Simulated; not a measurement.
# AlN (charge +1): single-point calculation (part 2 of 2)

Continued. System: AlN (8 atoms in the cell, total charge +1). Method: DFT, revPBE, plane waves, PAW, spin-polarised; cutoff 500 eV, 4×6×4 k-mesh, Fermi–Dirac smearing of 0.0406 eV, collinear spins. The structure is a deliberately distorted cell.

Output, continued
```
  k-point 2 ↑: bands = ["-7.2641", "-6.9178", "-6.0429", "-5.3315", "2.1570", "3.1492", "3.5693", "4.0863", "4.5662", "5.2744", "5.8509", "6.3158", "6.5642", "6.6779", "6.8172", "6.9846", "13.5835", "13.6979", "14.2794", "14.8777", "16.1955", "17.6975", "17.9036", "18.3409"]
  k-point 47 ↓: bands = ["-7.0719", "-6.3389", "-5.7809", "-5.4741", "2.5863", "2.8096", "3.3626", "4.4122", "4.7259", "4.9457", "5.1839", "5.8283", "6.1608", "6.6358", "6.7699", "6.9299", "13.8139", "14.1439", "14.8070", "15.8857", "16.4635", "16.6959", "17.3543", "18.0555"]
```

File rho_z.tsv
```
# z_ang	rho[e/angstrom^3]	rho_spin[e/angstrom^3]
# format = dft-planar-average/11
# lattice	4.599039000	2.566289000	0.060482000
# lattice	-1.570636000	2.631455000	0.018634000
# lattice	1.548368000	2.653733000	5.057596000
# sites	8
# site	13	1.565295554	4.323580905	5.041586374
# site	13	4.726739436	4.429985838	5.057571696
# site	13	0.058212673	3.519344674	2.470220610
# site	13	2.989561539	3.450834721	2.571528351
# site	7	1.592400691	4.387696939	2.003520726
# site	7	4.508468632	4.304750061	1.996982772
# site	7	3.123336092	3.565816647	4.510860526
# site	7	4.634887201	6.108933013	4.495544970
0.000000	3.640578e-1	2.292843e-3
0.131504	2.834430e-1	1.500206e-3
0.263008	2.220865e-1	8.845772e-4
0.394512	1.786671e-1	4.397494e-4
0.526017	1.511824e-1	1.579438e-4
0.657521	1.369603e-1	2.527817e-5
0.789025	1.333464e-1	2.513176e-5
0.920529	1.383940e-1	1.416402e-4
1.052033	1.515869e-1	3.660448e-4
1.183537	1.741327e-1	7.047082e-4
1.315042	2.088450e-1	1.187206e-3
1.446546	2.593135e-1	1.862755e-3
1.578050	3.290947e-1	2.810381e-3
1.709554	4.192241e-1	4.093062e-3
1.841058	5.219279e-1	5.619997e-3
1.972562	6.198142e-1	7.152611e-3
2.104066	6.957721e-1	8.445514e-3
2.235571	7.399114e-1	9.246606e-3
2.367075	7.460833e-1	9.301365e-3
2.498579	7.097395e-1	8.541196e-3
2.630083	6.334965e-1	7.163864e-3
2.761587	5.315786e-1	5.502037e-3
2.893091	4.253513e-1	3.898764e-3
3.024596	3.320873e-1	2.586603e-3
3.156100	2.583107e-1	1.607669e-3
3.287604	2.038524e-1	9.087029e-4
3.419108	1.670734e-1	4.444636e-4
3.550612	1.455632e-1	1.777331e-4
3.682116	1.364982e-1	7.434019e-5
3.813621	1.374735e-1	1.038950e-4
3.945125	1.471663e-1	2.397800e-4
4.076629	1.659329e-1	4.673650e-4
4.208133	1.958961e-1	7.898173e-4
4.339637	2.403630e-1	1.227791e-3
4.471141	3.030083e-1	1.812409e-3
4.602645	3.862472e-1	2.575869e-3
4.734150	4.858801e-1	3.493212e-3
4.865654	5.872870e-1	4.388518e-3
4.997158	6.721701e-1	4.991583e-3
5.128662	7.279391e-1	5.210002e-3
5.260166	7.475854e-1	5.233215e-3
5.391670	7.260311e-1	5.189694e-3
5.523175	6.630332e-1	4.904351e-3
5.654679	5.687012e-1	4.208454e-3
5.786183	4.625311e-1	3.244657e-3
```

File v_z.tsv
```
# z_ang	v_es[eV]	v_tot_up[eV]	v_tot_dn[eV]
# format = dft-planar-average/11
# xc	revpbe
# density_cutoff_ev	2000
# datasets	Al=:simpson_from_first_knot:soft:shift=656003	N=:simpson_from_first_knot:soft:shift=131900
# lattice	4.599039000	2.566289000	0.060482000
# lattice	-1.570636000	2.631455000	0.018634000
# lattice	1.548368000	2.653733000	5.057596000
# sites	8
# site	13	1.565295554	4.323580905	5.041586374
# site	13	4.726739436	4.429985838	5.057571696
# site	13	0.058212673	3.519344674	2.470220610
# site	13	2.989561539	3.450834721	2.571528351
# site	7	1.592400691	4.387696939	2.003520726
# site	7	4.508468632	4.304750061	1.996982772
# site	7	3.123336092	3.565816647	4.510860526
# site	7	4.634887201	6.108933013	4.495544970
0.000000	1.987186e0	-1.028357e1	-1.026423e1
0.131504	2.932485e0	-8.604799e0	-8.590420e0
0.263008	3.418485e0	-7.246080e0	-7.238603e0
0.394512	3.770808e0	-5.964214e0	-5.964658e0
0.526017	4.310064e0	-4.482458e0	-4.493102e0
0.657521	5.157033e0	-2.980890e0	-3.001615e0
0.789025	6.313233e0	-1.664267e0	-1.685256e0
0.920529	7.588631e0	-4.039577e-1	-4.208867e-1
1.052033	8.705099e0	6.052640e-1	5.909981e-1
1.183537	9.436837e0	1.084761e0	1.078496e0
1.315042	9.723970e0	1.036907e0	1.041343e0
1.446546	9.396019e0	1.885943e-1	2.019962e-1
1.578050	8.214409e0	-1.658110e0	-1.637639e0
1.709554	6.227598e0	-4.322893e0	-4.296883e0
1.841058	3.686011e0	-7.486766e0	-7.454878e0
1.972562	9.806039e-1	-1.072198e1	-1.068588e1
2.104066	-1.384185e0	-1.356733e1	-1.352934e1
2.235571	-2.958667e0	-1.559503e1	-1.555590e1
2.367075	-3.521479e0	-1.657670e1	-1.653627e1
2.498579	-3.110506e0	-1.643027e1	-1.638887e1
2.630083	-1.963638e0	-1.529418e1	-1.525448e1
2.761587	-4.298550e-1	-1.353844e1	-1.350267e1
2.893091	1.130503e0	-1.151909e1	-1.148909e1
3.024596	2.405314e0	-9.588176e0	-9.564906e0
3.156100	3.195232e0	-7.980507e0	-7.964603e0
3.287604	3.614484e0	-6.641604e0	-6.634288e0
3.419108	4.059956e0	-5.241318e0	-5.242970e0
3.550612	4.760218e0	-3.706168e0	-3.719195e0
3.682116	5.771493e0	-2.286257e0	-2.305988e0
3.813621	7.004853e0	-9.879878e-1	-1.004205e0
3.945125	8.217394e0	1.674382e-1	1.548173e-1
4.076629	9.144794e0	8.902845e-1	8.820257e-1
4.208133	9.649792e0	1.092527e0	1.093818e0
4.339637	9.614732e0	6.195024e-1	6.292875e-1
4.471141	8.788186e0	-8.251792e-1	-8.098336e-1
4.602645	7.120173e0	-3.176131e0	-3.157384e0
4.734150	4.797609e0	-6.149904e0	-6.128910e0
4.865654	2.136027e0	-9.362584e0	-9.340063e0
4.997158	-4.086226e-1	-1.238234e1	-1.236038e1
5.128662	-2.338662e0	-1.475052e1	-1.473001e1
5.260166	-3.317683e0	-1.615605e1	-1.613577e1
5.391670	-3.274474e0	-1.646602e1	-1.644371e1
5.523175	-2.380628e0	-1.569297e1	-1.566848e1
5.654679	-9.634544e-1	-1.415618e1	-1.413131e1
5.786183	6.041713e-1	-1.223518e1	-1.221204e1
```

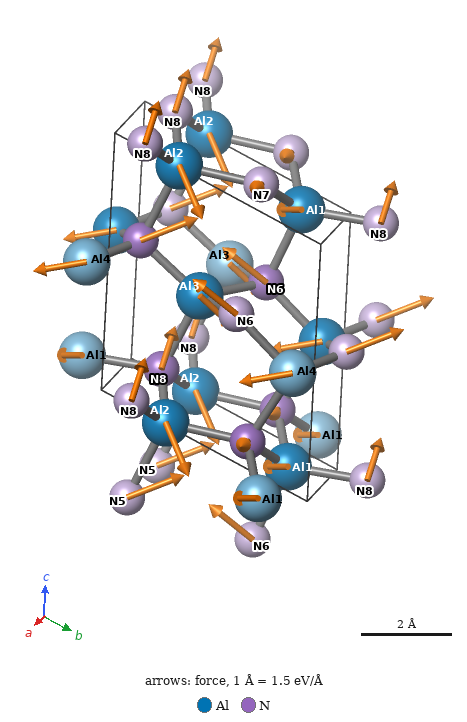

Figure 1. Forces on the atoms as orange arrows (ball-and-stick view of the cell of the calculation, set on other vectors, seen slightly off an axis; neighbours outside the cell are drawn fainter; atoms are numbered from 1 in the order of the input). The largest act on Al2 (2.22 eV/Å); N5 (2.10 eV/Å); N6 (2.09 eV/Å); Al4 (1.85 eV/Å), among others. The geometry is not a stationary point of this energy.

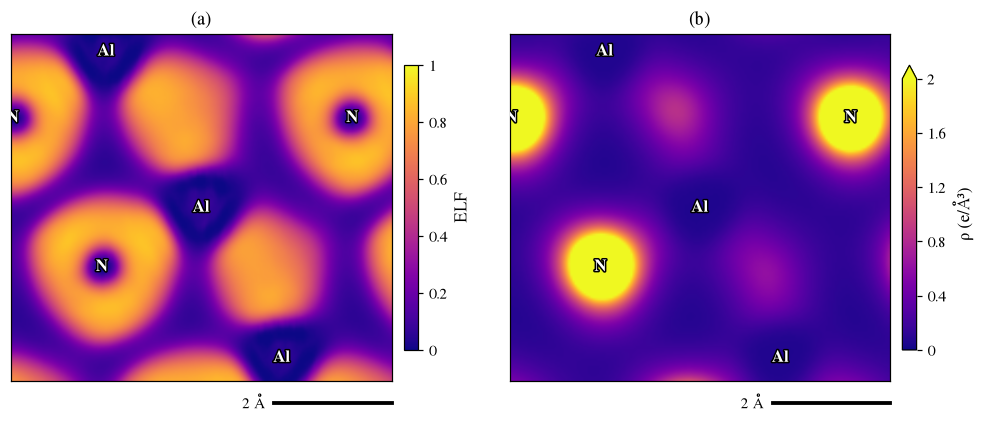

Figure 2. (a) ELF; (b) valence pseudo-density on the (11̄0) plane of the conventional cell. The plane passes through Al and N nuclei. Al–N (1.97 Å): the density is about 0.57 e/Å³ at the midpoint; the ELF is about 0.85 at the midpoint. Al–N (1.97 Å): ρ at the midpoint is about 0.57 e/Å³; the ELF is about 0.85 at the midpoint. Away from the nuclei the density in this plane falls to 0.08 e/Å³ at its lowest. The fields are those of the smooth PAW valence density.

This output came from the following input.

Input file
```yaml
crystal:
  lattice:
    - [4.599039, 2.566289, 0.060482]
    - [-1.570636, 2.631455, 0.018634]
    - [1.548368, 2.653733, 5.057596]
  atoms:
    - { symbol: Al, position: [0.168878, 0.476877, 0.993058] }
    - { symbol: Al, position: [0.69562, 0.005027, 0.991658] }
    - { symbol: Al, position: [0.104631, 0.746858, 0.484415] }
    - { symbol: Al, position: [0.567763, 0.252709, 0.500728] }
    - { symbol: "N", position: [0.489008, 0.79988, 0.387346] }
    - { symbol: "N", position: [0.959197, 0.314986, 0.382217], spin: 0.3 }
    - { symbol: "N", position: [0.403515, 0.067219, 0.886825] }
    - { symbol: "N", position: [0.903177, 0.557261, 0.876016] }
kpoints:
  mp_grid: { grid: [4, 6, 4], shift: [0.5, 0.0, 0.5] }
magnetization:
  spin_polarized: true
scf:
  occupations: { method: fermi_dirac, width: 0.0406 }
hamiltonian:
  pseudopotentials: { kind: paw }
  xc: revpbe
basis:
  ecutwfc: 500
total_charge: 1.0
output:
  forces: true
  stress: true
  eigenvalues: true
  write_density: true
  write_potential: true
  elf: true
  volumetric_format: npy
```

Command:
```bash
dft run input.yaml --threads 1 --pin off --max-ram 2560MiB --backend cpu --events-out ev --progress --plain --runs-dir out
```

Key numbers

| quantity | value |
| --- | --- |
| outcome | converged |
| space group (tolerance 0.01 Å) | P1 (1) |
| electrons treated | 31 |
| free energy | −3715.9101 eV |
| Fermi energy | 6.951 eV |
| net moment of the cell | 0.24 μB |
| integrated absolute moment | 0.26 μB |
| pressure | 29.96 GPa |
| largest force (length of the vector) | 2.221 eV/Å |
| hardware | 1 thread of Arm Neoverse V1, 24 GiB of memory available, shared host |
| wall time | 83 s |
| peak memory | 0.44 GiB |

Settings noted for this run: hamiltonian.xc set to revpbe (from r2scan).
